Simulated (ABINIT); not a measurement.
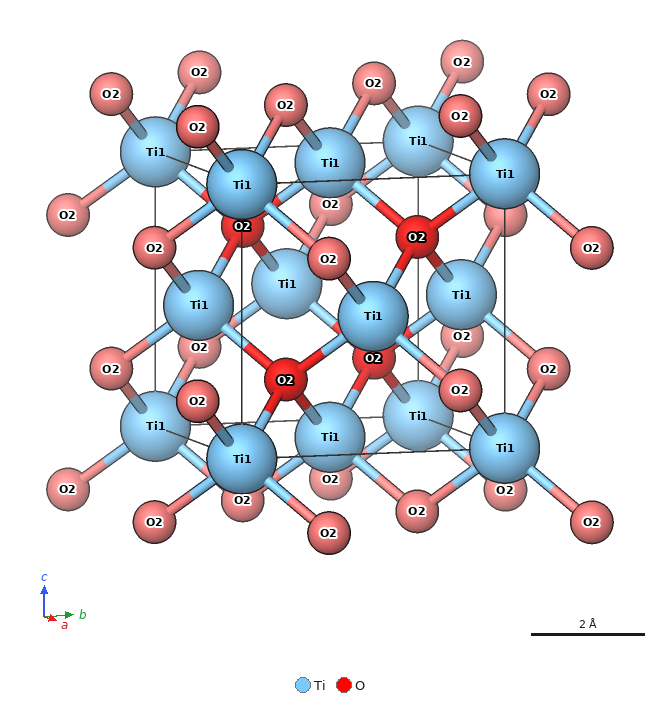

The input geometry (ball-and-stick view of the cell 4 times as large as that of the calculation, set on its symmetry axes, seen slightly off an axis; neighbours outside the cell are drawn fainter; atoms are numbered from 1 in the order of the input). An atom can appear more than once, as a periodic image.

## Geometry relaxation, with input and output: TiO (part 1 of 3)

- system: TiO (F-43m, 2 atoms in the cell)
- method: Kohn-Sham DFT of a periodic cell, LDA, JTH PAW LDA v2.0, no spin polarisation (ABINIT 10.8.3)

The structure was built on a prototype by a generator; it need not be a known phase.

## Log
```
.Version 10.8.3 of ABINIT
 Symmetries : space group F-4 3 m (#216); Bravais cF (face-center cubic)
================================================================================
 Values of the parameters that define the memory need of the present run
     intxc =       0    ionmov =       2      iscf =      17    lmnmax =      18
     lnmax =       6     mgfft =      32  mpssoang =       3    mqgrid =    3001
     natom =       2  nloc_mem =       2    nspden =       1   nspinor =       1
    nsppol =       1      nsym =      24    n1xccc =       1    ntypat =       2
    occopt =       3   xclevel =       1
       mpw =        1360          nfft =       32768          nkpt =          20
 PAW method is used; the additional fine FFT grid is defined by:
   mgfftf=        45    nfftf =     91125
================================================================================
================================================================================

--------------------------------------------------------------------------------
------------- Echo of variables that govern the present computation ------------
--------------------------------------------------------------------------------
 -outvars: echo values of preprocessed input variables --------
            acell      6.5991233995E+00  6.5991233995E+00  6.5991233995E+00 Bohr
              amu      4.78800000E+01  1.59994000E+01
          chkprim           0
      chksymtnons           0
          dilatmx      1.08000000E+00
             ecut      2.30000000E+01 Hartree
           ecutsm      5.00000000E-01 Hartree
           ionmov           2
              ixc           7
         kptrlatt        7    0    0      0    7    0      0    0    7
          kptrlen      4.61938638E+01
            natom           2
            nband          13
            ngfft          32      32      32
          ngfftdg          45      45      45
             nkpt          20
            nstep          80
             nsym          24
            ntime          50
           ntypat           2
           occopt           3
          optcell           2
        pawecutdg      4.50000000E+01 Hartree
           prtden           0
        prtebands           0
           prteig           0
            prtwf           0
            rprim      0.0000000000E+00  7.0710678120E-01  7.0710678120E-01
                       7.0710678120E-01  0.0000000000E+00  7.0710678120E-01
                       7.0710678120E-01  7.0710678120E-01  0.0000000000E+00
          spgroup         216
           tolmxf      2.00000000E-05
           tolsym      1.00000000E-06
           tolvrs      1.00000000E-10
           tsmear      1.83747000E-03 Hartree
            typat      1  2
           useylm           1
           xangst      0.0000000000E+00  0.0000000000E+00  0.0000000000E+00
                       1.2346458150E+00  1.2346458150E+00  1.2346458150E+00
            xcart      0.0000000000E+00  0.0000000000E+00  0.0000000000E+00
                       2.3331424529E+00  2.3331424529E+00  2.3331424529E+00
             xred      0.0000000000E+00  0.0000000000E+00  0.0000000000E+00
                       2.5000000000E-01  2.5000000000E-01  2.5000000000E-01
            znucl       22.00000    8.00000

================================================================================

 chkinp: Checking input parameters for consistency.

================================================================================
== DATASET  1 ==================================================================

--- !DatasetInfo
iteration_state: {dtset: 1, }
dimensions: {natom: 2, nkpt: 20, mband: 13, nsppol: 1, nspinor: 1, nspden: 1, mpw: 1360, }
cutoff_energies: {ecut:  23.0, pawecutdg:  45.0, }
electrons: {nelect:   1.80000000E+01, charge:   0.00000000E+00, occopt:   3.00000000E+00, tsmear:   1.83747000E-03, }
meta: {optdriver: 0, ionmov: 2, optcell: 2, iscf: 17, paral_kgb: 0, }
...

 Exchange-correlation functional for the present dataset will be:
  LDA: Perdew-Wang 92 LSD fit to Ceperley-Alder data - ixc=7
  J.P.Perdew and Y.Wang, PRB 45, 13244 (1992)

 Real(R)+Recip(G) space primitive vectors, cartesian coordinates (Bohr,Bohr^-1):
 R(1)=  0.0000000  4.6662849  4.6662849  G(1)= -0.1071516  0.1071516  0.1071516
 R(2)=  4.6662849  0.0000000  4.6662849  G(2)=  0.1071516 -0.1071516  0.1071516
 R(3)=  4.6662849  4.6662849  0.0000000  G(3)=  0.1071516  0.1071516 -0.1071516
 Unit cell volume ucvol=  2.0320938E+02 bohr^3
 Angles (23,13,12)=  6.00000000E+01  6.00000000E+01  6.00000000E+01 degrees

 Coarse grid specifications (used for wave-functions):

 getcut: wavevector=  0.0000  0.0000  0.0000  ngfft=  32  32  32
         ecut(hartree)=     26.827   => boxcut(ratio)=   2.07975

 Fine grid specifications (used for densities):

 getcut: wavevector=  0.0000  0.0000  0.0000  ngfft=  45  45  45
         ecut(hartree)=     52.488   => boxcut(ratio)=   2.04443

--- Pseudopotential description ------------------------------------------------
- pspini: atom type   1  psp file is ./Ti.LDA_PW-JTH.xml
 Pseudopotential format is: paw10
 basis_size (lnmax)=  6 (lmn_size= 18), orbitals=   0   0   1   1   2   2
 Spheres core radius: rc_sph= 2.30802695
 Shapefunction is BESSEL type: shapef(r,l)=aa(1,l)*jl(q(1,l)*r)+aa(2,l)*jl(q(2,l)*r)
 Radius for shape functions =  2.01037111
 Compensation charge density is not taken into account in XC energy/potential

- pspini: atom type   2  psp file is ./O.LDA_PW-JTH.xml
 Pseudopotential format is: paw10
 basis_size (lnmax)=  4 (lmn_size=  8), orbitals=   0   0   1   1
 Spheres core radius: rc_sph= 1.41465230
 Shapefunction is SIN type: shapef(r)=[sin(pi*r/rshp)/(pi*r/rshp)]**2
 Radius for shape functions =  1.20231231
 Compensation charge density is not taken into account in XC energy/potential

   5.29492250E+02                                ecore*ucvol(ha*bohr**3)
--------------------------------------------------------------------------------

================================================================================

=== [ionmov= 2] Broyden-Fletcher-Goldfarb-Shanno method (forces)
================================================================================

--- Iteration: ( 1/50) Internal Cycle: (1/1)
--------------------------------------------------------------------------------

---SELF-CONSISTENT-FIELD CONVERGENCE--------------------------------------------

--- !BeginCycle
iteration_state: {dtset: 1, itime: 1, icycle: 1, }
solver: {iscf: 17, nstep: 80, nline: 4, wfoptalg: 10, }
tolerances: {tolvrs: 1.00E-10, }
...

     iter   Etot(hartree)      deltaE(h)  residm     nres2
 ETOT  1  -73.135072908173    -7.314E+01 5.244E+00 1.469E+01
 ETOT  2  -74.962224779201    -1.827E+00 2.700E-01 1.611E+01
 ETOT  3  -74.940307917862     2.192E-02 9.591E-02 1.716E+00
 ETOT  4  -74.940321305494    -1.339E-05 2.396E-02 4.493E-01
 ETOT  5  -74.939976639723     3.447E-04 7.989E-03 1.781E-02
 ETOT  6  -74.939962534730     1.410E-05 1.956E-03 6.632E-03
 ETOT  7  -74.939956605645     5.929E-06 5.889E-04 5.065E-04
 ETOT  8  -74.939956456283     1.494E-07 5.294E-04 7.370E-05
 ETOT  9  -74.939956422550     3.373E-08 1.873E-04 4.036E-06
 ETOT 10  -74.939956419493     3.057E-09 2.900E-04 1.323E-06
 ETOT 11  -74.939956418591     9.015E-10 7.397E-05 8.261E-09
 ETOT 12  -74.939956418666    -7.419E-11 5.494E-05 4.773E-09
 ETOT 13  -74.939956418660     5.201E-12 4.110E-05 7.649E-10
 ETOT 14  -74.939956418661    -1.705E-13 6.715E-06 1.474E-10
 ETOT 15  -74.939956418660     4.547E-13 5.438E-06 1.533E-12

 At SCF step   15       nres2   =  1.53E-12 < tolvrs=  1.00E-10 =>converged.

 Cartesian components of stress tensor (hartree/bohr^3)
  sigma(1 1)=  1.00084828E-03  sigma(3 2)=  0.00000000E+00
  sigma(2 2)=  1.00084828E-03  sigma(3 1)=  0.00000000E+00
  sigma(3 3)=  1.00084828E-03  sigma(2 1)=  0.00000000E+00

--- !ResultsGS
iteration_state: {dtset: 1, itime: 1, icycle: 1, }
comment   : Summary of ground state results
lattice_vectors:
- [  0.0000000,   4.6662849,   4.6662849, ]
- [  4.6662849,   0.0000000,   4.6662849, ]
- [  4.6662849,   4.6662849,   0.0000000, ]
lattice_lengths: [   6.59912,    6.59912,    6.59912, ]
lattice_angles: [ 60.000,  60.000,  60.000, ] # degrees, (23, 13, 12)
lattice_volume:   2.0320938E+02
convergence: {deltae:  4.547E-13, res2:  1.533E-12, residm:  5.438E-06, diffor: null, }
etotal    :  -7.49399564E+01
entropy   :   0.00000000E+00
fermie    :   2.20658930E-01
cartesian_stress_tensor: # hartree/bohr^3
- [  1.00084828E-03,   0.00000000E+00,   0.00000000E+00, ]
- [  0.00000000E+00,   1.00084828E-03,   0.00000000E+00, ]
- [  0.00000000E+00,   0.00000000E+00,   1.00084828E-03, ]
pressure_GPa:  -2.9446E+01
xred      :
- [  0.0000E+00,   0.0000E+00,   0.0000E+00, Ti]
- [  2.5000E-01,   2.5000E-01,   2.5000E-01,  O]
cartesian_forces: # hartree/bohr
- [  5.63518174E-32,   5.63518174E-32,  -1.69055452E-31, ]
- [ -5.63518174E-32,  -5.63518174E-32,   1.69055452E-31, ]
force_length_stats: {min:   1.86897835E-31, max:   1.86897835E-31, mean:   1.86897835E-31, }
...

 Integrated electronic density in atomic spheres:
 ------------------------------------------------
 Atom  Sphere_radius  Integrated_density
    1        2.30803         10.06348710
    2        1.41465          4.46644509

---OUTPUT-----------------------------------------------------------------------

 Cartesian coordinates (xcart) [bohr]
  0.00000000000000E+00  0.00000000000000E+00  0.00000000000000E+00
  2.33314245289235E+00  2.33314245289235E+00  2.33314245289235E+00
 Reduced coordinates (xred)
  0.00000000000000E+00  0.00000000000000E+00  0.00000000000000E+00
  2.50000000000000E-01  2.50000000000000E-01  2.50000000000000E-01
 Cartesian forces (fcart) [Ha/bohr]; max,rms= 1.69055E-31 1.07906E-31 (free atoms)
  5.63518174271126E-32  5.63518174271126E-32 -1.69055452281338E-31
 -5.63518174271126E-32 -5.63518174271126E-32  1.69055452281338E-31
 Gradient of E wrt nuclear positions in reduced coordinates (gred)
  5.25907270147341E-31  5.25907270147341E-31 -5.25907270147341E-31
 -5.25907270147341E-31 -5.25907270147341E-31  5.25907270147341E-31
 Scale of Primitive Cell (acell) [bohr]
  6.59912339953203E+00  6.59912339953203E+00  6.59912339953203E+00
 Real space primitive translations (rprimd) [bohr]
  0.00000000000000E+00  4.66628490578470E+00  4.66628490578470E+00
  4.66628490578470E+00  0.00000000000000E+00  4.66628490578470E+00
  4.66628490578470E+00  4.66628490578470E+00  0.00000000000000E+00
 Unitary Cell Volume (ucvol) [Bohr^3]=  2.03209379917996E+02
 Angles (23,13,12)= [degrees]
  6.00000000000000E+01  6.00000000000000E+01  6.00000000000000E+01
 Lengths [Bohr]
  6.59912339965758E+00  6.59912339965758E+00  6.59912339965758E+00
 Stress tensor in cartesian coordinates (strten) [Ha/bohr^3]
  1.00084827736345E-03  0.00000000000000E+00  0.00000000000000E+00
  0.00000000000000E+00  1.00084827736344E-03  0.00000000000000E+00
  0.00000000000000E+00  0.00000000000000E+00  1.00084827736344E-03
 Total energy (etotal) [Ha]= -7.49399564186602E+01

--- Iteration: ( 2/50) Internal Cycle: (1/1)
--------------------------------------------------------------------------------

---SELF-CONSISTENT-FIELD CONVERGENCE--------------------------------------------

--- !BeginCycle
iteration_state: {dtset: 1, itime: 2, icycle: 1, }
solver: {iscf: 17, nstep: 80, nline: 4, wfoptalg: 10, }
tolerances: {tolvrs: 1.00E-10, }
...

     iter   Etot(hartree)      deltaE(h)  residm     nres2
 ETOT  1  -75.079385699198    -7.508E+01 3.341E-02 5.961E+01
 ETOT  2  -74.975080305650     1.043E-01 3.078E-03 1.562E+01
 ETOT  3  -74.959256939773     1.582E-02 6.696E-03 4.345E+00
 ETOT  4  -74.956253318709     3.004E-03 2.985E-03 5.926E-01
 ETOT  5  -74.955997045775     2.563E-04 2.109E-03 6.970E-02
 ETOT  6  -74.955995665323     1.380E-06 6.053E-04 3.155E-02
 ETOT  7  -74.955966071554     2.959E-05 6.454E-04 1.340E-03
 ETOT  8  -74.955967298665    -1.227E-06 1.323E-04 8.217E-04
 ETOT  9  -74.955966475699     8.230E-07 1.458E-04 9.054E-06
 ETOT 10  -74.955966502374    -2.667E-08 1.227E-04 3.876E-07
 ETOT 11  -74.955966503097    -7.233E-10 3.436E-05 8.186E-07
 ETOT 12  -74.955966502449     6.488E-10 1.964E-05 1.866E-08
 ETOT 13  -74.955966502432     1.673E-11 6.121E-06 1.106E-09
 ETOT 14  -74.955966502432     4.121E-13 2.974E-06 2.097E-11

 At SCF step   14       nres2   =  2.10E-11 < tolvrs=  1.00E-10 =>converged.

 Cartesian components of stress tensor (hartree/bohr^3)
  sigma(1 1)=  7.77226700E-04  sigma(3 2)=  0.00000000E+00
  sigma(2 2)=  7.77226700E-04  sigma(3 1)=  0.00000000E+00
  sigma(3 3)=  7.77226700E-04  sigma(2 1)=  0.00000000E+00
```

Command: `abinit run.abi > log 2>&1`.
